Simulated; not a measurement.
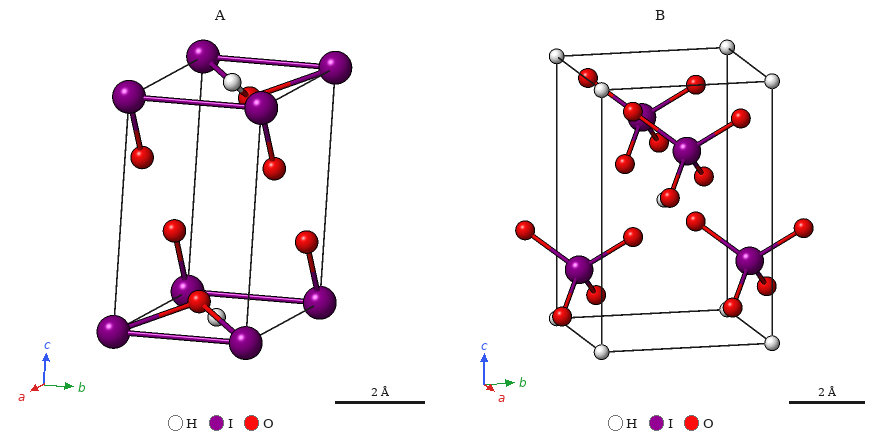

Two structures of HIO4, each relaxed to rest (conventional cells in solid outline, small ones repeated, not to one scale). Method: DFT, PBEsol, plane waves, PAW, without spin polarisation.

Which two forms are compared?

A: 6 atoms a cell on a primitive monoclinic lattice, P2/m. B: 12 atoms a cell on a body-centred tetragonal lattice, I-4.

Which structure is more stable?

A is lower, by 96 meV/atom at this level of theory (energies at zero smearing). Volumes: A 12.8, B 13.2 Å³/atom.

One or both may be structure types tried for this composition rather than known phases.

Time and hardware: of two timed runs behind this (PBEsol relaxation), the shorter took 52 s of wall time and the longer 54 s, on 2 threads of Arm Neoverse V2 or Intel Xeon 6975P-C (Granite Rapids). Shared hosts; development build.
